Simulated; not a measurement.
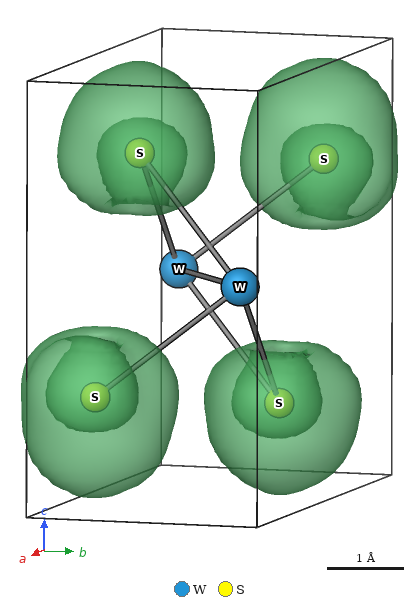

Figure. WS2. Isosurface of the ELF at 0.75 (green), seen slightly off an axis. Core shells and regions of very low density are left out. Sticks mark near contacts.

Space group P2₁/m; a structure generated by program, which may or may not match a known phase.

All numbers below come from an electronic-structure code, DFT PBE+D3(BJ), scalar-relativistic, plane waves, PAW.

Core electrons are frozen (PAW), and the valence fields are smoothed inside the atomic spheres.

Question: Identify the bonds, lone pairs and shells in this picture.

Answer: At this value the surface marks out four regions wrapped around S (the valence shell of each), counted in one cell of 6 atoms. Any copies at cell faces, edges or corners count once. Along the contacts the grid gives the following. W–S (2.38 Å): the ELF peaks at about 0.80 in the valence shell of S, 0.8 Å from its nucleus, and is about 0.40 at the midpoint. W–W (2.79 Å): the ELF is about 0.50 at the midpoint.

The PBE+D3(BJ) single point behind this (6 atoms in its input) took 2.8 min of wall time on one thread of Arm Neoverse V2, with a peak memory of 1.1 GiB. The host was shared, so the time is rough. The program was a development build.
